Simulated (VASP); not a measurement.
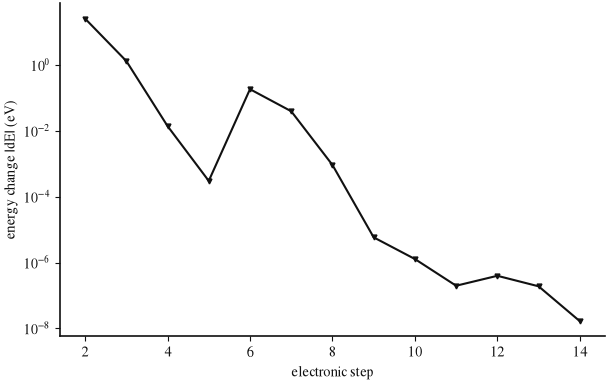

The plot shows the electronic steps of a calculation: energy change |dE|.

MgTe (2 atoms in the cell), run with VASP.

INCAR
```
ENCUT = 520.000000
SIGMA = 0.020000
EDIFF = 1.00e-07
PREC = Accurate
IBRION = -1
ISIF = 2
ISMEAR = -1
NBANDS = 11
NSW = 0
LASPH = .TRUE.
LCHARG = .FALSE.
LWAVE = .FALSE.
LREAL = .FALSE.
GGA = 91
NELM = 84
```

KPOINTS
```
KPOINTS created by Atomic Simulation Environment
0
Gamma
8 8 8
0 0 0
```

POSCAR
```
Mg Te
 1.0000000000000000
     0.0000000000000000    2.9754042787000001    3.1241744925999999
     2.9754042787000001    0.0000000000000000    3.1241744925999999
     2.9754042787000001    2.9754042787000001    0.0000000000000000
 Mg  Te
   1   1
Cartesian
  0.0000000000000000  0.0000000000000000  0.0000000000000000
  2.9754042787000001  2.9754042787000001  3.1241744925999990
```

Did the calculation converge?

Answer. Converged, in 14 steps. The energy change falls unevenly and jumps up by a factor of two or more twice on the way down, most sharply at step 6 (by about 3 orders of magnitude). The jump at step 6 comes where the charge density, held fixed for the first 5 steps, starts to be updated.

Read the energy change at the first and at the last step drawn.

Answer. It starts near 30 and ends near 2 × 10⁻⁸ eV.

The VASP run behind this (2 atoms in its input) took 32 s (wall time) on one MPI rank of Intel Xeon Platinum 8488C. Command: `mpirun -np 1 vasp_std`. The host was shared, so the time is rough.
